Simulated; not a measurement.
**Mg: a changed input and its effect**

System: Mg (P6₃/mmc, 4 atoms in the cell).
Method of the first run: DFT PBE, scalar-relativistic, plane waves, PAW, no spin polarisation.

The structure was built on a prototype by a generator; it need not be a known phase. Text and figures count atoms from 1; the logs count them from 0 in places.

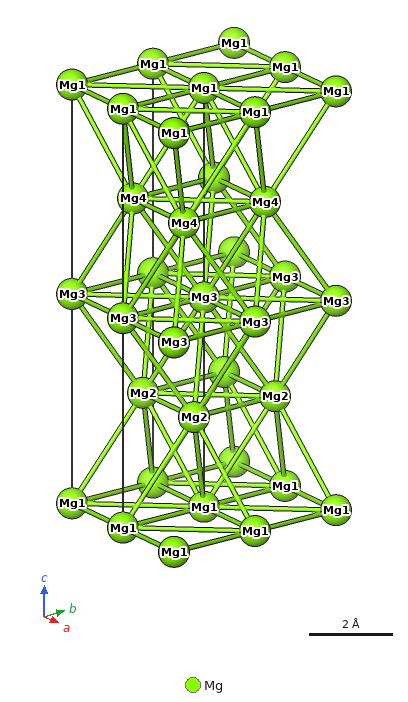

The structure (ball-and-stick view of the cell of the calculation, repeated 2 × 2 × 1, seen slightly off an axis; atoms are numbered from 1 in the order of the input). Near neighbours in the crystal (not all of them lie inside the picture): Mg has 12 Mg at 3.17 to 3.21 Å.

Input file, the first run:
```yaml
crystal:
  lattice:
    - [3.2109577488, 0.0, 0.0]
    - [-1.6054788744, 2.7807709809, 0.0]
    - [0.0, 0.0, 10.3064129362]
  atoms:
    - { symbol: Mg, position: [0.0, 0.0, 0.0] }
    - { symbol: Mg, position: [0.3333333333, 0.6666666667, 0.25] }
    - { symbol: Mg, position: [0.0, 0.0, 0.5] }
    - { symbol: Mg, position: [0.6666666667, 0.3333333333, 0.75] }
basis:
  ecutwfc: 420
kpoints:
  mp_grid: { grid: [30, 30, 8] }
hamiltonian:
  xc: pbe
scf:
  occupations: { method: gaussian, width: 0.1 }
output:
  forces: true
  stress: true
  eigenvalues: true
```

Launched with:
```bash
dft run input.yaml --threads 1 --pin off --max-ram 2560MiB --backend cpu --events-out ev --progress --plain --runs-dir out
```

Hardware: 1 thread of Arm Neoverse V1, 24 GiB of memory available, shared host.

Output, shortened to warnings, some set-up lines, iterations and results (the first run):
```
Basis set: ecut = 420 eV, 1799 PW (Γ), exchange–correlation on 48×48×144 points (8 copies of the dense FFT grid, shifted against one another)
Symmetry: 24 space group operations
k-points: 455 of 7200
Initial density: superposition of atomic densities (neutral atoms: chi_scale 0, normalization atom), corrected by the library's trained network
[...]
SCF iter   1: F=—  HF=-7695.189797 eV  |F-HF|=—  |Δ(HF+E_count)|=         —  Δρ=8.19e-4  dr2=7.43e-4  ethr=1.77e-3  ⟨swp⟩=5.6  Hψ=48819  notcnv=0
SCF iter   2: F=—  HF=-7695.189532 eV  |F-HF|=—  |Δ(HF+E_count)|=   2.65e-4  Δρ=5.61e-4  dr2=3.70e-4  ethr=1.86e-6  ⟨swp⟩=1.7  Hψ=16690  notcnv=0
SCF iter   3: F=—  HF=-7695.189555 eV  |F-HF|=—  |Δ(HF+E_count)|=   2.31e-5  Δρ=1.38e-4  dr2=1.53e-5  ethr=9.25e-7  ⟨swp⟩=1.6  Hψ=11676  notcnv=0
SCF iter   4: F=—  HF=-7695.189559 eV  |F-HF|=—  |Δ(HF+E_count)|=   4.82e-6  Δρ=5.57e-5  dr2=2.00e-6  ethr=3.83e-8  ⟨swp⟩=2.1  Hψ=18279  notcnv=0
SCF iter   5: F=—  HF=-7695.189560 eV  |F-HF|=—  |Δ(HF+E_count)|=   1.82e-7  Δρ=1.84e-5  dr2=1.29e-7  ethr=4.99e-9  ⟨swp⟩=2.0  Hψ=19137  notcnv=0
SCF iter   6: F=-7695.189560 eV  HF=-7695.189560 eV  |F-HF|=1.86e-9  |Δ(HF+E_count)|=   1.27e-7  Δρ=2.35e-6  dr2=6.92e-9  ethr=2.50e-10  ⟨swp⟩=4.5  Hψ=35507  notcnv=0
SCF 1 converged in 6 iterations: F = -7695.189560 eV  dr2 = 6.92e-9
SCF converged after 6 iterations
Free energy (F): -7695.189560 eV
Harris-Foulkes:  -7695.189560 eV  (|F-HF|=1.86e-9)
Internal energy: -7695.181473 eV  (E = F + TS)
E sigma→0 (E₀):  -7695.185516 eV
Entropy (-TS):   -0.008086 eV (-2.022 meV/atom)
Fermi energy:    5.647904 eV
--- Per-component energies (eV) ---
  E_band       = -1430.555393
  E_kinetic    = 299.273085
  E_local      = -6485.262217  (includes V_loc(G=0)·N_el)
  E_nonlocal   = 382.836335
  E_hartree    = 2316.184421
  E_xc         = -113.609013
  E_vxc        = -146.556855  (∫ρ·V_xc dr)
  E_paw        = -1170.154281  (= ΣΔE_a)
  E_vpaw       = -113.215584  (= ΣTr[D̂ρ^β])
  E_aug_tail   = -0.000015  (compensation charges beyond the density's cutoff)
  E_ewald      = -2924.449790
  E_smearing   = -0.008086  (= −TS)
  E_closure    = 0.000000  (closes the sum)
  Σ components = -7695.189560   (vs F -7695.189560, Δ=0.00e0)
--- Forces (eV/Å), atoms counted from 1 ---
  atom   1  Mg    -0.00000000    -0.00000000     0.00000000
  atom   2  Mg     0.00000000     0.00000000    -0.00000000
  atom   3  Mg    -0.00000000     0.00000000     0.00000000
  atom   4  Mg     0.00000000    -0.00000000     0.00000000
  max |Σ_I F_I| component: 9.25e-18 eV/Å
--- Stress (GPa, compression-positive) ---
       -0.200499       0.000000       0.000000
       -0.000000      -0.200499       0.000000
        0.000000       0.000000       0.492311
  P = ⅓ Tr σ = 0.0304 GPa (0.304 kbar)
```

The input of the second run differs as follows (lines with − go, lines with + come):
```diff
-  mp_grid: { grid: [30, 30, 8] }
+  mp_grid: { grid: [20, 20, 5] }
+  dispersion: d4
```

What does this change do to the results?

The total energies belong to different models, so their difference says nothing on which is more stable or more accurate. The pressure goes from 0.03 to −0.47 GPa. The number of SCF iterations is the same. The irreducible k-points go from 455 to 132. On the same kind of shared host the second run took about 0.3 times as long.

Output, shortened to warnings, some set-up lines, iterations and results (the second run):
```
WARN: dispersion: an atom stands within reach of a switch of its C6 between two reference coordination numbers of its element: through that C6 alone, e_disp changes by 0.025 eV or more while the distances to its neighbours run over a stretch of 0.05 Å that contains this geometry (sites counted from 0 in the run's list of atoms or, in a supercell that it derives, in that cell's: here a list of 4) …
Basis set: ecut = 420 eV, 1799 PW (Γ), exchange–correlation on 48×48×144 points (8 copies of the dense FFT grid, shifted against one another)
Symmetry: 24 space group operations
k-points: 132 of 2000
Initial density: superposition of atomic densities (neutral atoms: chi_scale 0, normalization atom), corrected by the library's trained network
[...]
SCF iter   1: F=—  HF=-7695.489656 eV  |F-HF|=—  |Δ(HF+E_count)|=         —  Δρ=7.94e-4  dr2=6.80e-4  ethr=1.77e-3  ⟨swp⟩=5.7  Hψ=14393  notcnv=0
SCF iter   2: F=—  HF=-7695.489415 eV  |F-HF|=—  |Δ(HF+E_count)|=   2.41e-4  Δρ=5.41e-4  dr2=3.36e-4  ethr=1.70e-6  ⟨swp⟩=1.7  Hψ=4819  notcnv=0
SCF iter   3: F=—  HF=-7695.489441 eV  |F-HF|=—  |Δ(HF+E_count)|=   2.57e-5  Δρ=1.22e-4  dr2=1.21e-5  ethr=8.40e-7  ⟨swp⟩=1.8  Hψ=3426  notcnv=0
SCF iter   4: F=—  HF=-7695.489450 eV  |F-HF|=—  |Δ(HF+E_count)|=   9.05e-6  Δρ=4.88e-5  dr2=1.65e-6  ethr=3.02e-8  ⟨swp⟩=2.1  Hψ=5233  notcnv=0
SCF iter   5: F=—  HF=-7695.489450 eV  |F-HF|=—  |Δ(HF+E_count)|=   3.06e-7  Δρ=1.46e-5  dr2=9.04e-8  ethr=4.13e-9  ⟨swp⟩=2.0  Hψ=5450  notcnv=0
SCF iter   6: F=-7695.489450 eV  HF=-7695.489450 eV  |F-HF|=1.28e-9  |Δ(HF+E_count)|=   6.23e-8  Δρ=1.88e-6  dr2=4.91e-9  ethr=2.26e-10  ⟨swp⟩=4.6  Hψ=10286  notcnv=0
SCF 1 converged in 6 iterations: F = -7695.489450 eV  dr2 = 4.91e-9
SCF converged after 6 iterations
Free energy (F): -7695.489450 eV
Harris-Foulkes:  -7695.489450 eV  (|F-HF|=1.28e-9)
Internal energy: -7695.480140 eV  (E = F + TS)
E sigma→0 (E₀):  -7695.484795 eV
Entropy (-TS):   -0.009310 eV (-2.328 meV/atom)
Fermi energy:    5.645386 eV
--- Per-component energies (eV) ---
  E_band       = -1430.549766
  E_kinetic    = 299.277270
  E_local      = -6485.271729  (includes V_loc(G=0)·N_el)
  E_nonlocal   = 382.842221
  E_hartree    = 2316.191137
  E_xc         = -113.609049
  E_vxc        = -146.556956  (∫ρ·V_xc dr)
  E_paw        = -1170.157377  (= ΣΔE_a)
  E_vpaw       = -113.222843  (= ΣTr[D̂ρ^β])
  E_aug_tail   = -0.000015  (compensation charges beyond the density's cutoff)
  E_ewald      = -2924.449790
  E_disp       = -0.302809  (pairwise vdW)
  E_smearing   = -0.009310  (= −TS)
  E_closure    = -0.000000  (closes the sum)
  Σ components = -7695.489450   (vs F -7695.489450, Δ=0.00e0)
--- Forces (eV/Å), atoms counted from 1 ---
  atom   1  Mg     0.00000000     0.00000000     0.00000000
  atom   2  Mg    -0.00000000     0.00000000    -0.00000000
  atom   3  Mg     0.00000000     0.00000000     0.00000000
  atom   4  Mg     0.00000000    -0.00000000     0.00000000
  max |Σ_I F_I| component: 4.63e-18 eV/Å
--- Stress (GPa, compression-positive) ---
       -0.742327       0.000000       0.000000
        0.000000      -0.742327       0.000000
        0.000000       0.000000       0.074857
  P = ⅓ Tr σ = -0.4699 GPa (-4.699 kbar)
```

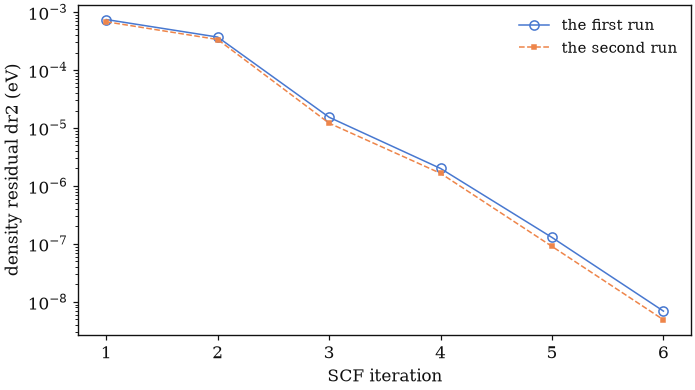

Convergence of the two runs: density residual dr2 against the SCF iteration. The first run takes 6 iterations in all, and the second run takes 6.

The two runs side by side:

| quantity | the first run | the second run |
| --- | --- | --- |
| outcome | converged | converged |
| free energy per atom (eV) | −1923.7974 | −1923.8724 |
| energy per atom, smearing taken to zero (eV) | −1923.7964 | −1923.8712 |
| gap on the mesh (eV) | 0.00 | 0.00 |
| pressure (GPa) | 0.03 | −0.47 |
| largest force (eV/Å) | 0.000 | 0.000 |
| SCF iterations | 6 | 6 |
| irreducible k-points | 455 | 132 |
| plane waves at Γ | 1799 | 1799 |
| wall time (shared host) | 31 s | 9.3 s |

For the second run: These settings are looser than, or depart from, a standard set-up, so the numbers are not reference values for this system.
